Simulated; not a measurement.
**WSi2: one change and its effect**

System: WSi2 (I4/mmm, 3 atoms in the cell).
Method of run 1: DFT, PBE, all-electron PAW with datasets made for the crystal, scalar-relativistic, no spin polarisation.

Text and figures count atoms from 1; the logs count them from 0 in places.

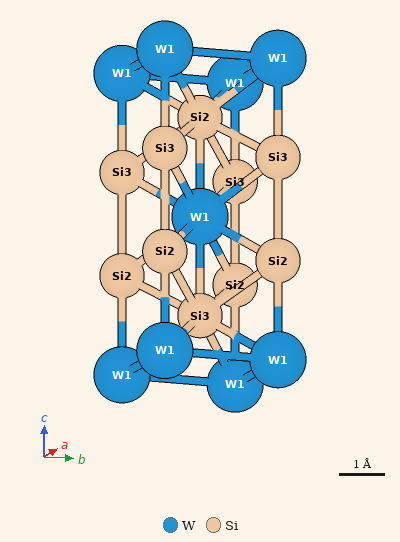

The structure (ball-and-stick view of the cell 2 times as large as that of the calculation, set on its symmetry axes, seen at an oblique angle; atoms are numbered from 1 in the order of the input).

**The input, run 1**
```yaml
crystal:
  lattice:
    - [-1.3556999766, 1.3556999766, 3.4592873773]
    - [1.3556999766, -1.3556999766, 3.4592873773]
    - [1.3556999766, 1.3556999766, -3.4592873773]
  atoms:
    - { symbol: W, position: [0.0, 0.0, 0.0] }
    - { symbol: Si, position: [0.3286846634, 0.3286846634, 0.0] }
    - { symbol: Si, position: [-0.3286846634, -0.3286846634, 0.0] }
kpoints:
  mp_grid: { grid: [14, 14, 14] }
scf:
  occupations: { method: fermi_dirac, width: 0.1 }
hamiltonian:
  xc: pbe
  pseudopotentials: { kind: all_electron, datasets: crystal }
output:
  forces: true
  stress: true
  eigenvalues: true
```

Launched with:
```bash
dft run input.yaml --threads 1 --pin off --max-ram 3072MiB --backend cpu --events-out ev --progress --plain --runs-dir out
```

Hardware: 1 thread of AMD EPYC (Zen 3), 32 GiB of memory available, shared host.

**Output, shortened to warnings, some set-up lines, iterations and results (run 1)**
```
Basis set: ecut = 340 eV, 347 PW (Γ), FFT grids on a1+a3, a2+a3, a3, exchange–correlation on 36×36×48 points (8 copies of the dense FFT grid, shifted against one another)
Symmetry: 16 space group operations
k-points: 244 of 2744
Initial density: superposition of atomic densities (neutral atoms: chi_scale 0, normalization atom)
[...]
SCF iter   1: F=—  HF=-454978.997200 eV  |F-HF|=—  |Δ(HF+E_count)|=         —  Δρ=7.88e-2  dr2=1.54e0  ethr=6.49e-3  ⟨swp⟩=3.1  Hψ=21939  notcnv=0
SCF iter   2: F=—  HF=-454978.736299 eV  |F-HF|=—  |Δ(HF+E_count)|=   2.61e-1  Δρ=4.21e-2  dr2=3.26e-1  ethr=6.49e-3  ⟨swp⟩=2.5  Hψ=7498  notcnv=0
SCF iter   3: F=—  HF=-454978.706917 eV  |F-HF|=—  |Δ(HF+E_count)|=   2.94e-2  Δρ=1.11e-2  dr2=3.36e-2  ethr=1.27e-4  ⟨swp⟩=2.6  Hψ=18196  notcnv=0  defer=11
SCF iter   4: F=—  HF=-454978.704832 eV  |F-HF|=—  |Δ(HF+E_count)|=   2.09e-3  Δρ=3.77e-3  dr2=3.04e-3  ethr=5.90e-5  ⟨swp⟩=3.0  Hψ=7923  notcnv=0  defer=2
SCF iter   5: F=—  HF=-454978.703951 eV  |F-HF|=—  |Δ(HF+E_count)|=   8.81e-4  Δρ=1.68e-3  dr2=5.72e-4  ethr=5.33e-6  ⟨swp⟩=3.0  Hψ=9509  notcnv=0
SCF iter   6: F=—  HF=-454978.703751 eV  |F-HF|=—  |Δ(HF+E_count)|=   2.00e-4  Δρ=4.80e-4  dr2=3.22e-5  ethr=1.00e-6  ⟨swp⟩=3.0  Hψ=11077  notcnv=0
SCF iter   7: F=—  HF=-454978.703731 eV  |F-HF|=—  |Δ(HF+E_count)|=   2.02e-5  Δρ=1.60e-4  dr2=4.39e-6  ethr=5.65e-8  ⟨swp⟩=3.0  Hψ=7069  notcnv=0  defer=2
SCF iter   8: F=-454978.703728 eV  HF=-454978.703728 eV  |F-HF|=2.45e-8  |Δ(HF+E_count)|=   2.30e-6  Δρ=1.71e-5  dr2=4.90e-8  ethr=7.70e-9  ⟨swp⟩=3.0  Hψ=8701  notcnv=0
SCF 1 converged in 8 iterations: F = -454978.703733 eV  dr2 = 4.90e-8
  Residual-converged pass: ⟨swp⟩=3.8  Hψ=9041  notcnv=0  max |occ|·‖R‖ = 6.5e-6 eV (tolerance 6.5e-6 eV)  dr2=4.57e-8  dr2_onsite=2.57e-8  max |Δocc| = 3.6e-9
SCF converged after 8 iterations
Free energy (F): -454978.703733 eV
Harris-Foulkes:  -454978.703733 eV  (|F-HF|=2.45e-8)
Internal energy: -454978.696619 eV  (E = F + TS)
E sigma→0 (E₀):  -454978.700176 eV
Entropy (-TS):   -0.007114 eV (-2.371 meV/atom)
Past the cutoff: the bands carry plane waves up to 1.75 times it, of which those up to 1.5 times it add -0.000174 eV an atom, each by itself; the spheres take 0.000096 eV an atom off the energy for waves past 1.75 times it
By the cutoff:   a pressure is off by up to 0.010 GPa (1.2 times the spheres' own share and the shells' term, over an atom's volume, and 0.004 GPa: a bound that held against runs at twice the plane waves)
Past the cutoffs: a stress includes 0.0084 GPa for waves and charges beyond them, in addition to the slope of what the spheres take
In the spheres:  the bands' charges fall short by 3.3e-7 e at most (sound up to 1e-3), those of shells solved beside the bands by 4.8e-7 e (sound up to 5e-4)
Fermi energy:    33.507959 eV
--- Per-component energies (eV) ---
  E_band       = 263.882003
  E_kinetic    = 440.303354
  E_local      = -5218.464017  (includes V_loc(G=0)·N_el)
  E_nonlocal   = 93.032322
  E_hartree    = 2865.915066
  E_xc         = -231.436037
  E_vxc        = -286.334983  (∫ρ·V_xc dr)
  E_paw        = -466710.543105  (= ΣΔE_a)
  E_vpaw       = -24355.690052  (= ΣTr[D̂ρ^β])
  E_ewald      = -10076.696090
  E_smearing   = -0.007114  (= −TS)
  E_closure    = 23859.191887  (closes the sum)
  Σ components = -454978.703733   (vs F -454978.703733, Δ=0.00e0)
  The terms above E_closure are by the made datasets' own strengths, without shells solved beside the bands.
--- Forces (eV/Å), atoms counted from 1 ---
  atom   1  W      0.00000000     0.00000000     0.00000000
  atom   2  Si     0.00000000    -0.00000000     0.03664840
  atom   3  Si     0.00000000    -0.00000000    -0.03664840
  max |Σ_I F_I| component: 9.71e-17 eV/Å
--- Stress (GPa, compression-positive) ---
      279.992712       0.000000       0.000000
        0.000000     279.992712       0.000000
        0.000000       0.000000     279.558828
  P = ⅓ Tr σ = 279.8481 GPa (2798.481 kbar)
  It holds what live shells' own plane waves past their cutoff add
```

Run 2 used a changed input.

**The two runs side by side**

```tsv
quantity	run 1	run 2
outcome	converged	converged
free energy per atom (eV)	−151659.5679	−762.0710
energy per atom, smearing taken to zero (eV)	−151659.5667	−762.0699
pressure (GPa)	279.85	280.96
largest force (eV/Å)	0.037	0.015
SCF iterations	8	6
irreducible k-points	244	244
plane waves at Γ	347	1805
wall time (shared host)	59 s	12 s
```

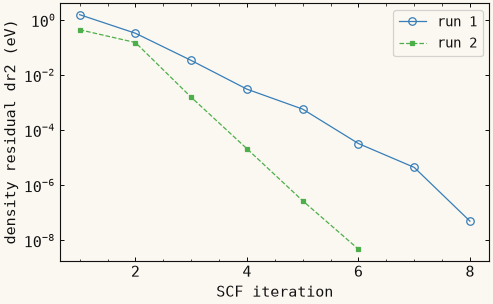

Convergence of the two runs: density residual dr2 against the SCF iteration. Run 1 takes 8 iterations in all, and run 2 takes 6.

Which change of the input explains these differences?

The change (lines with − go, lines with + come):
```diff
-  pseudopotentials: { kind: all_electron, datasets: crystal }
+  pseudopotentials: { kind: nc }
```

The total energies belong to different models, so their difference says nothing on which is more stable or more accurate. The pressure goes from 279.85 to 280.96 GPa. The largest force goes from 0.037 to 0.015 eV/Å. The SCF takes 6 iterations against 8. The plane waves at Γ go from 347 to 1805. On the same kind of shared host run 2 took about 0.2 times as long. The two runs start from different initial densities, which also moves the count.

**Output, shortened to warnings, some set-up lines, iterations and results (run 2)**
```
Basis set: ecut = 1006.821291 eV, 1805 PW (Γ), FFT grids on a1+a3, a2+a3, a3, exchange–correlation on 60×60×90 points (8 copies of the dense FFT grid, shifted against one another)
Symmetry: 16 space group operations
k-points: 244 of 2744
Initial density: superposition of atomic densities (chi_scale 0.1, normalization cell, long waves kept (reshape's long-wave potential 0.00 eV rms))
[...]
SCF iter   1: F=—  HF=-2286.368118 eV  |F-HF|=—  |Δ(HF+E_count)|=         —  Δρ=5.47e-2  dr2=4.36e-1  ethr=3.10e-3  ⟨swp⟩=6.1  Hψ=23428  notcnv=0
SCF iter   2: F=—  HF=-2286.267307 eV  |F-HF|=—  |Δ(HF+E_count)|=   1.01e-1  Δρ=3.28e-2  dr2=1.50e-1  ethr=1.98e-3  ⟨swp⟩=1.9  Hψ=6014  notcnv=0
SCF iter   3: F=—  HF=-2286.213685 eV  |F-HF|=—  |Δ(HF+E_count)|=   5.36e-2  Δρ=3.12e-3  dr2=1.55e-3  ethr=6.81e-4  ⟨swp⟩=3.0  Hψ=7265  notcnv=0
SCF iter   4: F=—  HF=-2286.213131 eV  |F-HF|=—  |Δ(HF+E_count)|=   5.54e-4  Δρ=4.57e-4  dr2=2.09e-5  ethr=7.05e-6  ⟨swp⟩=2.0  Hψ=5358  notcnv=0
SCF iter   5: F=—  HF=-2286.213130 eV  |F-HF|=—  |Δ(HF+E_count)|=   1.04e-6  Δρ=4.08e-5  dr2=2.69e-7  ethr=9.52e-8  ⟨swp⟩=2.2  Hψ=6389  notcnv=0
SCF iter   6: F=-2286.213130 eV  HF=-2286.213130 eV  |F-HF|=1.88e-9  |Δ(HF+E_count)|=   7.98e-8  Δρ=5.70e-6  dr2=4.71e-9  ethr=4.55e-10  ⟨swp⟩=7.1  Hψ=20716  notcnv=0
SCF 1 converged in 6 iterations: F = -2286.213130 eV  dr2 = 4.71e-9
SCF converged after 6 iterations
Free energy (F): -2286.213130 eV
Harris-Foulkes:  -2286.213130 eV  (|F-HF|=1.88e-9)
Internal energy: -2286.206025 eV  (E = F + TS)
E sigma→0 (E₀):  -2286.209577 eV
Entropy (-TS):   -0.007105 eV (-2.368 meV/atom)
Fermi energy:    27.458548 eV
--- Per-component energies (eV) ---
  E_band       = 131.283277
  E_kinetic    = 716.096059
  E_local      = -1146.651478  (includes V_loc(G=0)·N_el)
  E_nonlocal   = 397.441845
  E_hartree    = 299.629119
  E_xc         = -563.149745
  E_vxc        = -434.860583  (∫ρ·V_xc dr)
  E_ewald      = -1989.571824
  E_smearing   = -0.007105  (= −TS)
  E_closure    = 0.000000  (closes the sum)
  Σ components = -2286.213130   (vs F -2286.213130, Δ=0.00e0)
--- Forces (eV/Å), atoms counted from 1 ---
  atom   1  W      0.00000000    -0.00000000     0.00000000
  atom   2  Si     0.00000000     0.00000000    -0.01488888
  atom   3  Si     0.00000000     0.00000000     0.01488888
  max |Σ_I F_I| component: 2.78e-17 eV/Å
--- Stress (GPa, compression-positive) ---
      281.113710       0.000000      -0.000000
        0.000000     281.113710       0.000000
        0.000000       0.000000     280.663865
  P = ⅓ Tr σ = 280.9638 GPa (2809.638 kbar)
```

For both runs: Spin–orbit coupling is left out, which matters for W. For run 1: Warnings: some printed levels are not accurate. The cell is under a pressure of 280 GPa at this level, so it is not at its volume of zero pressure. For run 2: The cell is under a pressure of 281 GPa at this level, so it is not at its volume of zero pressure.
